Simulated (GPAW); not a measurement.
# CuO (P-6m2) in GPAW: convergence with convergence criteria

Aim: find how far convergence criteria must go before the results for CuO settle, at PBE. This setting moves, with any that are tied to it; all else stays.

All numbers are computed with GPAW 26.7.0; they aren't measurements. Logs are shortened: lines on timing, memory, paths and dates and some standing lists are left out, and cuts for length are marked. The log counts tension as positive stress, the text compression.

## 1. Starting point

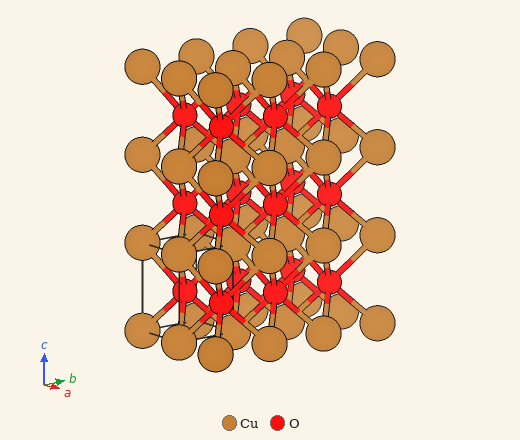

The structure, seen slightly off an axis (copper orange, oxygen red).

Measurements of this composition are mostly on another form, of space group No. 15.

## 2. With convergence criteria density=0.001 energy=0.01 eigenstates=0.0001

The input, run.py:

```python
from ase.dft.bandgap import bandgap
from ase.io import read, write
from ase.units import GPa
from gpaw import GPAW, PW

atoms = read('POSCAR')

calc = GPAW(mode=PW(800),
            xc='PBE',
            kpts={'size': (8, 8, 7), 'gamma': True},
            occupations={'name': 'fermi-dirac', 'width': 0.05},
            nbands=19,
            convergence={'density': 0.001, 'energy': 0.01, 'eigenstates': 0.0001},
            maxiter=100,
            txt='gpaw.txt')
atoms.calc = calc
energy = atoms.get_potential_energy()
forces = atoms.get_forces()
stress = atoms.get_stress()
calc.write('gs.gpw')
write('result.traj', atoms)
print(f'Energy: {energy:.6f} eV')
print('Forces (eV/A):')
print(forces.round(4))
print('Stress (GPa):', (stress / GPa).round(3))
print('Fermi level:', round(calc.get_fermi_level(), 4), 'eV')
print(f'Gap: {bandgap(calc)[0]:.4f} eV, direct: {bandgap(calc, direct=True)[0]:.4f} eV')
```

The input, POSCAR:

```
CuO
1.0
    2.8363251093      0.0000000000      0.0000000000
   -1.4181625547      2.4563295981      0.0000000000
    0.0000000000      0.0000000000      2.7681127800
Cu O
1 1
Direct
    0.0000000000      0.0000000000      0.0000000000
    0.6666666667      0.3333333333      0.5000000000
```

Potentials or basis: GPAW PAW data sets (gpaw-data 1.2.1), pw.

Launch:

```sh
$ OMP_NUM_THREADS=1 python run.py
```

gpaw.txt:

```text
__  _  _
 | _ |_)|_||  |
 |__||  | ||/\| - 26.7.0

Input parameters:
  mode=PW(ecut=800.0),
  convergence={'density': 0.001, 'energy': 0.01, 'eigenstates': 0.0001},
  kpts=MonkhorstPack(size=(8, 8, 7), gamma=True),
  maxiter=100,
  nbands=19,
  occupations=Occupations(name='fermi-dirac', width=0.05),
  xc=XC(name='PBE')

Diagonalizing LCAO Hamiltonian
Converting LCAO to pw mode

           O

       Cu

Atoms  # Å, Bohr magnetons
|   | symbol |        x |        y |        z |    initial magnetic moments |
|---|--------|----------|----------|----------|-----------------------------|
| 0 |     Cu | 0.000000 | 0.000000 | 0.000000 | ( 0.0000,  0.0000,  0.0000) |
| 1 |      O | 1.418163 | 0.818777 | 1.384056 | ( 0.0000,  0.0000,  0.0000) |

Unit cell  # Å
| periodic |         x |        y |        z |  lengths |     angles |
|----------|-----------|----------|----------|----------|------------|
|      yes |  2.836325 | 0.000000 | 0.000000 | 2.836325 |  90.000000 |
|      yes | -1.418163 | 2.456330 | 0.000000 | 2.836325 |  90.000000 |
|      yes |  0.000000 | 0.000000 | 2.768113 | 2.768113 | 120.000000 |

Number of symmetries: 12
Symmetry operations  # r_c * U_cc + t_c -> r_c
|    | kind |            matrix            |
|----|------|------------------------------|
|  0 |  σ   |  1, 1, 0,  0,-1, 0,  0, 0, 1 |
|  1 |  C2  |  1, 1, 0,  0,-1, 0,  0, 0,-1 |
|  2 |  E   |  1, 0, 0,  0, 1, 0,  0, 0, 1 |
|  3 |  σ   |  1, 0, 0,  0, 1, 0,  0, 0,-1 |
|  4 |  C3  |  0, 1, 0, -1,-1, 0,  0, 0, 1 |
|  5 |  S3  |  0, 1, 0, -1,-1, 0,  0, 0,-1 |
|  6 |  σ   |  0,-1, 0, -1, 0, 0,  0, 0, 1 |
|  7 |  C2  |  0,-1, 0, -1, 0, 0,  0, 0,-1 |
|  8 |  σ   | -1, 0, 0,  1, 1, 0,  0, 0, 1 |
|  9 |  C2  | -1, 0, 0,  1, 1, 0,  0, 0,-1 |
| 10 |  C3  | -1,-1, 0,  1, 0, 0,  0, 0, 1 |
| 11 |  S3  | -1,-1, 0,  1, 0, 0,  0, 0,-1 |

BZ-sampling:
  Number of BZ points: 448
  Number of IBZ points: 40

  Monkhorst-Pack size: [8, 8, 7]
  Monkhorst-Pack shift: [0.0625, 0.0625, 0.0]

K-points  # in reciprocal-cell coordinates
|     |                                coordinates |     weight |
|-----|--------------------------------------------|------------|
|   0 | (  0.00000000,   0.00000000,   0.00000000) | 0.00223214 |
|   1 | (  0.00000000,   0.00000000,   0.14285714) | 0.00446429 |
|   2 | (  0.00000000,   0.00000000,   0.28571429) | 0.00446429 |
|   3 | (  0.00000000,   0.00000000,   0.42857143) | 0.00446429 |
|   4 | (  0.12500000,   0.00000000,   0.00000000) | 0.01339286 |
|   5 | (  0.12500000,   0.00000000,   0.14285714) | 0.02678571 |
|   6 | (  0.12500000,   0.00000000,   0.28571429) | 0.02678571 |
|   7 | (  0.12500000,   0.00000000,   0.42857143) | 0.02678571 |
|   8 | (  0.25000000,  -0.12500000,   0.00000000) | 0.01339286 |
|   9 | (  0.25000000,  -0.12500000,   0.14285714) | 0.02678571 |
| ... |                                            |            |
|  39 | (  0.50000000,   0.50000000,   0.42857143) | 0.01339286 |

Plane wave coefficients: 1021
Cutoff: 800.0 eV

Spin-components: 1 (collinear spins)
Bands:           19
Projectors:      11
Spin-degeneracy: 2
Datatype:        complex128

Parallelization:
  kpt:    1
  domain: 1
  band:   1

Density:
  Valence electrons: 17.0
  Components: 1
  Grid points: [20 20 20]
  Charge: 0.0  # |e|

Potential:
  Grid points: [20 20 20]

species:
  Cu:
    name:    Copper
    Z:       29.0
    valence: 11
    core:    18
    charge:  0.0  # [|e|]
    compensation charges:
      type: gauss
      rc: 0.33  # [Å]
      lmax: 2
    cutoffs:
      filter: 2.06  # [Å]
      core: 2.43  # [Å]
    projectors
    | kind |    occ | energy [eV] | rcut [Å] |
    |------|--------|-------------|----------|
    |   4s |  1.000 |      -4.609 |    1.164 |
    |   4p |  0.000 |      -0.698 |    1.164 |
    |   3d | 10.000 |      -5.039 |    1.058 |
    |    s |        |      22.603 |    1.164 |
    |    p |        |      26.513 |    1.164 |
    |    d |        |      22.172 |    1.058 |

    Using partial waves for Cu as LCAO basis

  O:
    name:    Oxygen
    Z:       8.0
    valence: 6
    core:    2
    charge:  0.0  # [|e|]
    compensation charges:
      type: gauss
      rc: 0.21  # [Å]
      lmax: 2
    cutoffs:
      filter: 1.17  # [Å]
      core: 0.83  # [Å]
    projectors
    | kind |    occ | energy [eV] | rcut [Å] |
    |------|--------|-------------|----------|
    |   2s |  2.000 |     -23.961 |    0.688 |
    |   2p |  4.000 |      -9.029 |    0.598 |
    |    s |        |       3.251 |    0.688 |
    |    p |        |      18.182 |    0.598 |
    |    d |        |       0.000 |    0.619 |

    Using partial waves for O as LCAO basis

Reference energy: -47062.304142  # eV

eigensolver:
  PPCG
  Converge bands: occupied
  niter=2

density mixing:
  MSR1-Mixer
  Pratt-step length: 0.05
  Maximum mixing coefficient: 0.75
  Old densities: 10
  SVD Regularization: 0.005
  Good broyden scale: 1.0
  Trust region scale: 1.0
  Backstep threshold: 4.0
  History deletion threshold: 6.0
  Fourier metric: weight=20.0, sigma=0.015

occupation numbers:
  Fermi-Dirac:
    width: 0.0500  # eV

poisson solver:
  ecut: 6400.0  # eV

xc functional:
  name: PBE with 2 nearest neighbor stencil

convergence criteria:
- Maximum integral of absolute [dens]ity change: 0.001 electrons / valence electron
- Maximum [total energy] change in last 3 cyles: 0.01 eV / valence electron
- Maximum integral of absolute [eigenst]ate change: 0.0001 eV^2 / valence electron
maximum number of iterations: 100

SCF iterations
|iter     | |      energy | eigst |  dens |
|---------|-|-------------|-------|-------|
|iter:   1| |  -12.277661 | -0.09 |       |
|iter:   2| |  -11.025984 | -2.16 | -0.89 |
|iter:   3| |   -9.354393 | -1.50 | -0.98 |
|iter:   4| |   -9.308475 | -3.16 | -1.55 |
|iter:   5| |   -9.304852c| -3.08 | -1.75 |
|iter:   6| |   -9.286510c| -3.55 | -1.93 |
|iter:   7| |   -9.286077c| -5.02c| -2.61 |
|iter:   8| |   -9.286065c| -4.88c| -3.25c|

Converged in 8 steps
Energy contributions relative to reference atoms: (reference = -47062.304142)

Energy contributions:
  Kinetic:           0.262437
  Coulomb:          -2.681026
  Zero:              0.295602
  External:          0.000000
  Xc:               -7.149144
  Entropy:          -0.027866
  Spinorbit:         0.000000
  ----------------------------
  Free energy:      -9.299998
  Extrapolated:     -9.286065

dipole moment: (-2.579863, -5.550478, -5.950162)  # |e|*Ang

Fermi level: 6.596
Eigenvalues  # (at kpt = [0.000, 0.000, 0.000])
| band index |      eig [eV] | occ [0-2] |
|------------|---------------|-----------|
|          0 |       -12.594 |     2.000 |
|          1 |         3.047 |     2.000 |
|          2 |         3.047 |     2.000 |
|          3 |         3.425 |     2.000 |
|          4 |         3.999 |     2.000 |
|          5 |         4.881 |     2.000 |
[... 9 lines left out ...]
|         15 |        32.921 |     0.000 |
|         16 |        32.921 |     0.000 |
|        ... |               |           |
|         18 |        38.556 |     0.000 |

No gap
No difference between direct/indirect transitions

Forces  # eV/Ang
|        x |        y |       z |
|----------|----------|---------|
| -0.00000 | -0.00000 | 0.00000 |  # Cu   0
| -0.00000 |  0.00000 | 0.00000 |  # O    1

Stress tensor  # eV/Ang^3
|         x |         y |        z |
|-----------|-----------|----------|
| -0.024940 | -0.000000 | 0.000000 |
| -0.000000 | -0.024940 | 0.000000 |
|  0.000000 |  0.000000 | 0.035631 |

# Writing to gs.gpw (mode='')
```

stdout:

```text
Energy: -9.286065 eV
Forces (eV/A):
[[-0. -0.  0.]
 [-0.  0.  0.]]
Stress (GPa): [-3.996 -3.996  5.709  0.     0.    -0.   ]
Fermi level: 6.5957 eV
Gap: 0.0000 eV, direct: 0.0000 eV
```

Run time: 12 s. Hardware: 1 thread of Arm Neoverse V1, shared host; peak memory 0.15 GiB.

Results:

```yaml
Free_energy: -9.3000 eV
Pressure: 0.8 GPa
Band_gap_on_the_k_mesh: none (metal or under the smearing width)
```

## 3. With convergence criteria default

Edit run.py of step 2 so:

```diff
@@ -12,3 +12,2 @@
             nbands=19,
-            convergence={'density': 0.001, 'energy': 0.01, 'eigenstates': 0.0001},
             maxiter=100,
```

POSCAR is that of step 2.

Potentials or basis: GPAW PAW data sets (gpaw-data 1.2.1), pw.

Launch:

```sh
$ OMP_NUM_THREADS=1 python run.py
```

Wall time 14 s (1 thread of Arm Neoverse V1, shared host); peak memory 0.15 GiB.

Results (log left out):

```
Free energy            : -9.3000 eV
Pressure               : 0.7 GPa
Band gap on the k mesh : none (metal or under the smearing width)
```

## 4. With convergence criteria density=1e-05 energy=1e-05

Edit run.py of step 3 so:

```diff
@@ -12,2 +12,3 @@
             nbands=19,
+            convergence={'density': 1e-05, 'energy': 1e-05},
             maxiter=100,
```

POSCAR is that of step 3.

Launch:

```sh
$ OMP_NUM_THREADS=1 python run.py
```

Run time: 15 s. Hardware: 1 thread of Arm Neoverse V1, shared host; peak memory 0.15 GiB.

Results (log left out):

```yaml
Free_energy: -9.3000 eV
Pressure: 0.7 GPa
Band_gap_on_the_k_mesh: none (metal or under the smearing width)
```

## 5. With convergence criteria density=1e-05 forces=0.0001

Edit run.py of step 4 so:

```diff
@@ -12,3 +12,3 @@
             nbands=19,
-            convergence={'density': 1e-05, 'energy': 1e-05},
+            convergence={'density': 1e-05, 'forces': 0.0001},
             maxiter=100,
```

POSCAR is that of step 4.

Launch:

```sh
$ OMP_NUM_THREADS=1 python run.py
```

Wall time 15 s (1 thread of Arm Neoverse V1, shared host); peak memory 0.15 GiB.

It converged, with:

- Free energy: -9.3000 eV
- Pressure: 0.7 GPa
- Band gap on the k mesh: none (metal or under the smearing width)

## 6. With convergence criteria density=1e-06 energy=1e-06 eigenstates=1e-10

Edit run.py of step 5 so:

```diff
@@ -12,3 +12,3 @@
             nbands=19,
-            convergence={'density': 1e-05, 'forces': 0.0001},
+            convergence={'density': 1e-06, 'energy': 1e-06, 'eigenstates': 1e-10},
             maxiter=100,
```

POSCAR is that of step 5.

Potentials or basis: GPAW PAW data sets (gpaw-data 1.2.1), pw.

Launch:

```sh
$ OMP_NUM_THREADS=1 python run.py
```

Run time: 17 s. Hardware: 1 thread of Arm Neoverse V1, shared host; peak memory 0.15 GiB.

Results (log left out):

```yaml
Free_energy: -9.3000 eV
Pressure: 0.7 GPa
Band_gap_on_the_k_mesh: none (metal or under the smearing width)
```

## 7. Summary

```csv
convergence criteria,"energy less the tightest run, at zero smearing (meV/atom)",pressure (GPa),SCF cycles,CPU time (s),peak memory (GiB)
density=0.001 energy=0.01 eigenstates=0.0001,0.00,0.76,8,12,0.15
default,0.00,0.72,10,14,0.15
density=1e-05 energy=1e-05,0.00,0.71,11,15,0.15
density=1e-05 forces=0.0001,0.00,0.71,12,15,0.15
density=1e-06 energy=1e-06 eigenstates=1e-10,0.00,0.71,13,17,0.15
```

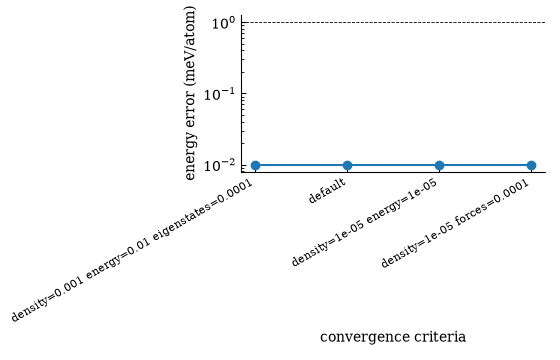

Size of the energy error against the tightest run, which is left out; errors under 0.01 meV/atom are drawn at 0.01, and the dashed line marks 1 meV/atom.

Against the tightest run, the energy stays within 1 meV/atom from density=0.001 energy=0.01 eigenstates=0.0001 on; the pressure stays within 0.1 GPa from density=0.001 energy=0.01 eigenstates=0.0001 on. The tightest run that finished is the yardstick and may itself not be fully converged.

Caveats: an odd number of electrons without spin polarisation forces a metal; a magnetic or distorted state may lie lower; the run has no spin polarisation, though such a crystal can be magnetic; semilocal functionals often make such compounds metallic where correlation or magnetic order opens a gap, which also shifts bond lengths.
